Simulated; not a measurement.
CdHg₃Te₄

```xyz
8
Lattice="6.5713 0.0000 0.0000 0.0000 6.5713 0.0000 0.0000 0.0000 6.5713" Properties=species:S:1:pos:R:3 pbc="T T T"
Cd    0.0000    0.0000    0.0000
Te    1.6403    1.6403    1.6403
Hg    3.2856    3.2856    0.0000
Te    4.9310    4.9310    1.6403
Hg    3.2856    0.0000    3.2856
Te    4.9310    1.6403    4.9310
Hg    0.0000    3.2856    3.2856
Te    1.6403    4.9310    4.9310
```

Space group P-43m; started from the ordered alloy on zincblende lattice prototype, which need not be the ambient phase.

Method: DFT, r2SCAN, plane waves, PAW.

In a PAW calculation such maps are meaningful between the atoms, not at the nuclei.

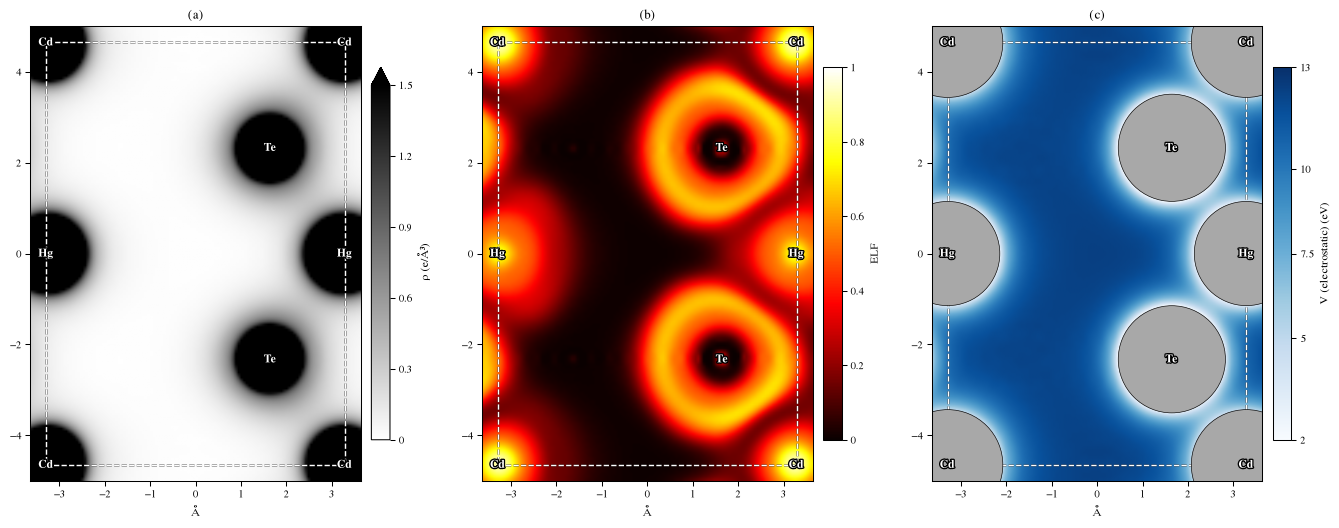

Figure 1. (a) valence charge density (pseudo); (b) ELF; (c) electrostatic potential (local pseudopotential plus Hartree) felt by an electron on the (110) plane of the conventional cell. Grey discs cover the atomic cores in the potential map.

What do the fields say about this system?

- Atoms in the plane: Cd, Hg and Te.
- Cd–Te (2.84 Å): ρ is about 0.34 e/Å³ halfway; the ELF is about 0.50 at the midpoint.
- Hg–Te (2.85 Å): ρ is about 0.36 e/Å³ halfway; the ELF is about 0.45 at the midpoint and 0.25 at its lowest between the atoms.
- Between the atoms the lowest density in this plane is 0.005 e/Å³.
- The features right at Cd and Hg lie inside the PAW spheres, where the map follows smoothed inner orbitals and isn't to be read closely.
- Outside the cores the potential energy rises away from the atoms and is highest about 2.8 Å from the nearest atoms; its zero is arbitrary.

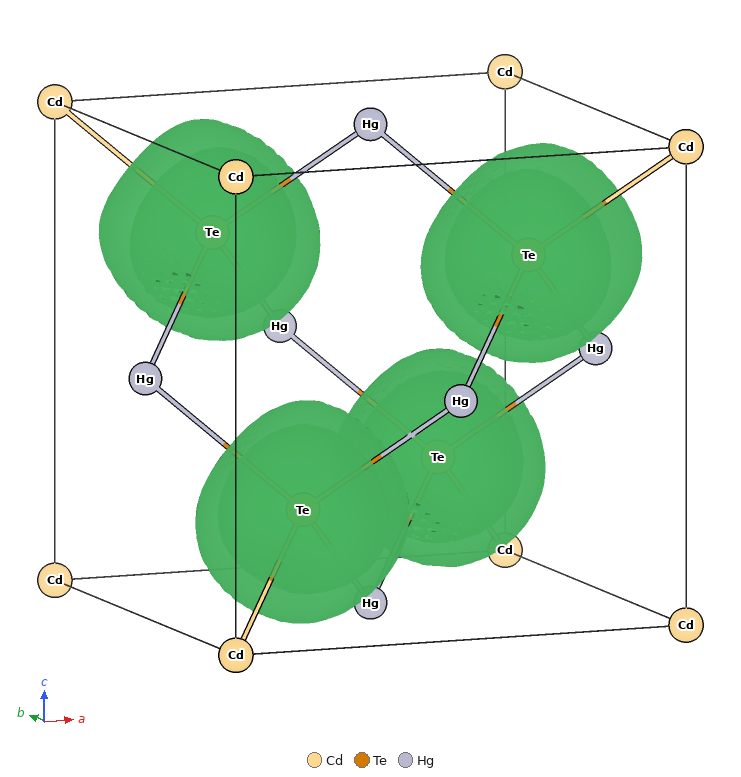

Figure 2. Isosurface of the ELF at 0.6 (green), seen slightly off an axis. Only the valence region is drawn (cores and ρ < 0.01 e/Å³ removed). Sticks mark near contacts.

Identify the bonds, lone pairs and shells in this picture.

The ELF exceeds this value in four regions wrapped around Te (the valence shell of each), counted in one cell of 8 atoms. Regions shared between cells count once.

Cost: the r2SCAN relaxation behind this (8 atoms in its input) took 71 s of wall time on 2 threads of AMD EPYC 7R13 (Zen 3), with a peak memory of 1.3 GiB. Command: `dft run input.yaml --threads 2 --pin off --max-ram 29491MiB --backend cpu --events-out ev --progress --plain --runs-dir out`. The host was shared, and the program was a development build.
